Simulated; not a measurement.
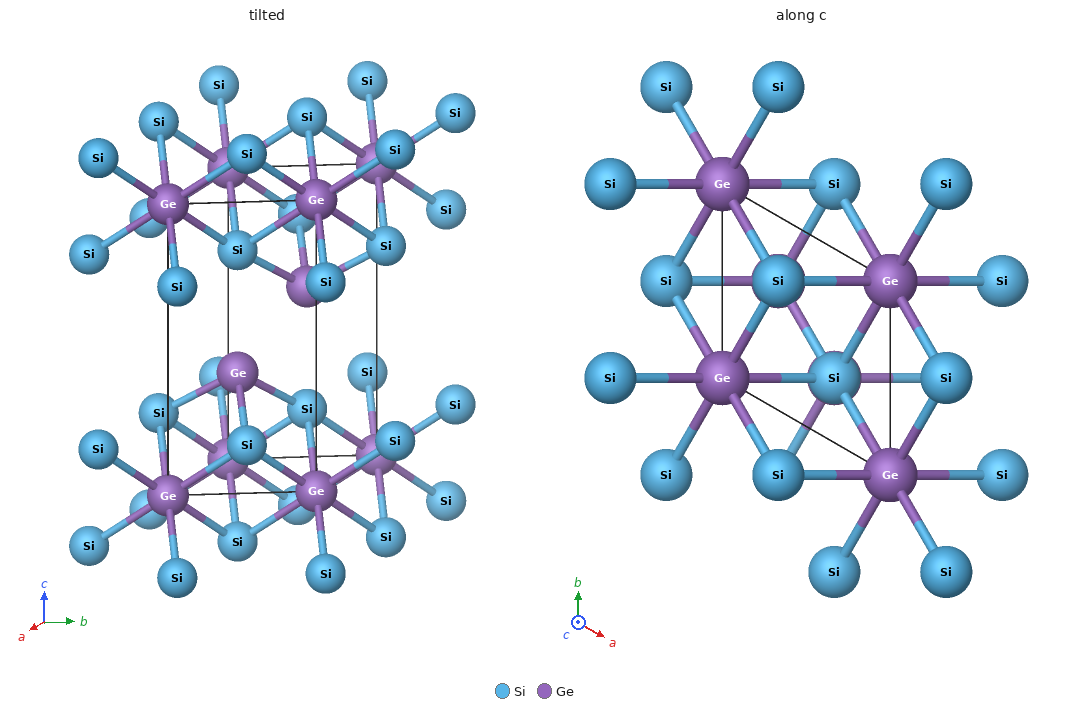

Ball-and-stick drawing of the structure, looking slightly off an axis and along the c axis. The parallelepiped is the conventional unit cell. Some atoms of the next cells are drawn as well. Cell: a = 3.78 Å, b = 3.78 Å, c = 7.67 Å, α = 90.00°, β = 90.00°, γ = 120.00°.

The structure comes from a structure type filled with these elements by a generator (whether the compound takes this form wasn't checked). Earlier steps of the study may have refined or changed the cell and positions. It went into a calculation with the program.

Summary of the structure:

The formula is Si2Ge3. Space group P-3m1 (No. 164), lattice primitive hexagonal. Counting shared atoms by their share gives 2 Si, 3 Ge, or 5 atoms. Each Si has six Ge in an octahedral arrangement at about 2.5 to 2.7 Å. Ge takes two kinds of site: 2d with three Si in a trigonal pyramidal arrangement at about 2.5 Å; 1a with six Si in an octahedral arrangement at about 2.7 Å. The contacts within bonding distance build Si2Ge3 layers parallel to (001).

Computational set-up: DFT PBE, scalar-relativistic, plane waves, PAW, a 420 eV plane-wave basis, a 12×12×6 k-point grid, Gaussian smearing of 0.1 eV, no spin polarisation.

What is the electronic character?

No gap: in this calculation bands cross the Fermi level.

What are the atomic charges by Bader's partition?

Si +0.02 e; Ge -0.03 to +0.01 e.

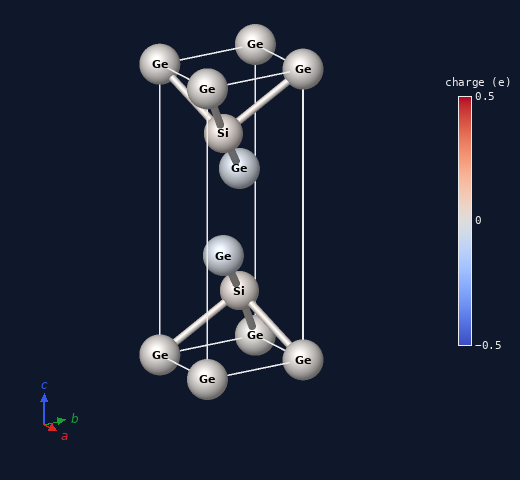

The atoms coloured by those charges. The run's cell of 5 atoms is drawn.

Is the structure relaxed at this level of theory?

Yes. All forces vanish to within 0.01 eV/Å. The pressure is 0.0 GPa, close to zero.

Timing: the PBE single point behind this (5 atoms in its input) needed 72 s (wall time) on one thread of Arm Neoverse V2, with a peak memory of 0.64 GiB. Launch command: `dft run input.yaml --threads 1 --pin off --max-ram 2560MiB --backend cpu --events-out ev --progress --plain --runs-dir out`. The host was shared, so the time is rough. The program was a development build.
